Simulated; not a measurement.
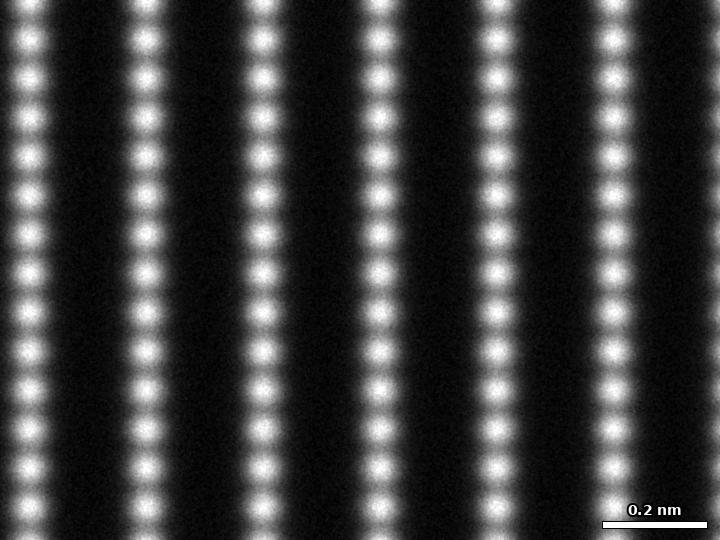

HAADF-like image of Ti (Im-3m, No. 229) along [221]. Simulated incoherent Z contrast: every atom adds Z^1.6 spread by a probe of 0.51 Å full width; channelling and multiple scattering are left out. The probe carries 15 % of its weight in a tail 2.5 times as wide. The display is stretched by a gamma of 0.8; percentages refer to the linear signal. Shot noise was added. Structure used: the geometry relaxed with DFT, PBEsol, plane waves (420 eV) with PAW, scalar-relativistic; the starting structure was generated, so it need not be a known form of this composition.

Interpret the image.

Answer. The columns repeat on a rectangular net of 0.76 × 2.27 Å (plane group p2mm). All columns are alike (Ti). The shortest distance between visible columns is 0.76 Å in projection. Along the beam the structure repeats every 9.64 Å (by the cell; the image doesn't show it).

Cost: the PBEsol relaxation behind this took 2.5 s of wall time on 2 threads of Arm Neoverse V1. The host was shared, so the time is rough. The program was a development build.
